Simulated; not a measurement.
**PbS: density, localisation and related maps**

Input

```
crystal:
  lattice:
    - [0.0, 3.4366476342, 3.3009774605]
    - [3.4366476342, 0.0, 3.3009774605]
    - [3.4366476342, 3.4366476342, 0.0]
  atoms:
    - { symbol: Pb, position: [0.0, 0.0, 0.0] }
    - { symbol: S, position: [0.25, 0.25, 0.25] }
kpoints:
  mp_grid: { grid: [6, 6, 6] }
  band_path:
    path:
      - [0.0, 0.0, 0.0]
      - [-0.5, -0.5, 0.0]
      - [-0.375, -0.375, 0.25]
      - [-0.375, 0.0, 0.375]
      - [0.0, 0.0, 0.5]
      - [-0.5, -0.25, 0.25]
    npoints: 1
hamiltonian:
  xc: pbe
scf:
  occupations: { method: fermi_dirac, width: 0.02 }
  n_extra_bands: 4
output:
  forces: true
  stress: true
  eigenvalues: true
  write_density: true
  write_potential: true
  elf: true
  volumetric_format: npy
```

Launched as:

```sh
dft run input.yaml --threads 4 --pin off --max-ram 3686MiB --backend cpu --events-out ev --progress --plain --runs-dir out
```

Below, planes, directions and counts refer to the conventional cell (a = 4.86 Å, b = 4.86 Å, c = 6.60 Å, α = 90.00°, β = 90.00°, γ = 90.00°).

Space group I-4m2; started from the zincblende prototype, which need not be the ambient phase; changed on purpose from its base cell (biaxial xy strain +4.1%).

These are results of an electronic-structure code, DFT, PBE, plane waves, PAW, not measurements.

In a PAW calculation such maps are meaningful between the atoms, not at the nuclei.

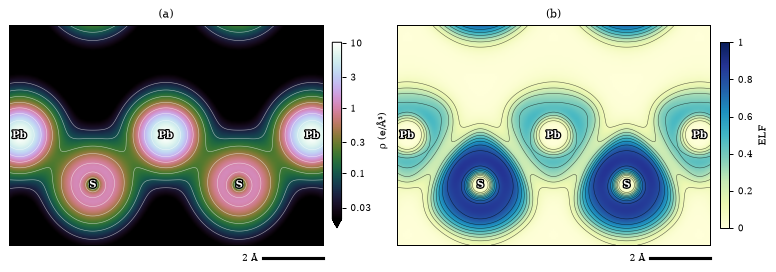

Figure 1. (a) valence charge density (pseudo); (b) electron localisation function on the (010) plane of the conventional cell.

### Describe what can be read from this map.

- The plane passes through Pb and S nuclei.
- Pb–S (2.94 Å): the density is about 0.24 e/Å³ at the midpoint; the ELF peaks at about 0.90 in the valence shell of S, 0.8 Å from its nucleus, and drops to about 0.25 between the two atoms.
- Between the atoms the lowest density in this plane is 0.004 e/Å³.

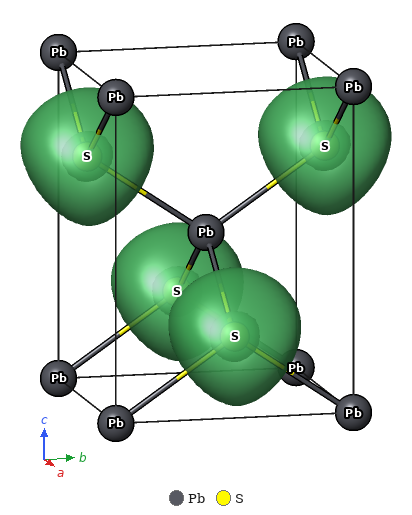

Figure 2. Isosurface of the ELF at 0.65 (green), seen slightly off an axis. Core shells and regions of very low density are left out. Sticks mark near contacts.

### Where are the electrons localised?

At this value the surface marks out two regions wrapped around S (the valence shell of each), counted in one cell of 4 atoms. Any copies at cell faces, edges or corners count once.

### Does the calculation give a band gap?

It is gapped, with a Kohn–Sham gap of 0.95 eV at the computed k-points, an upper bound to the gap of this method.

The PBE single point behind this (2 atoms in its input) needed 1.4 s of wall time on 4 threads (processor not recorded). The program was a development build.
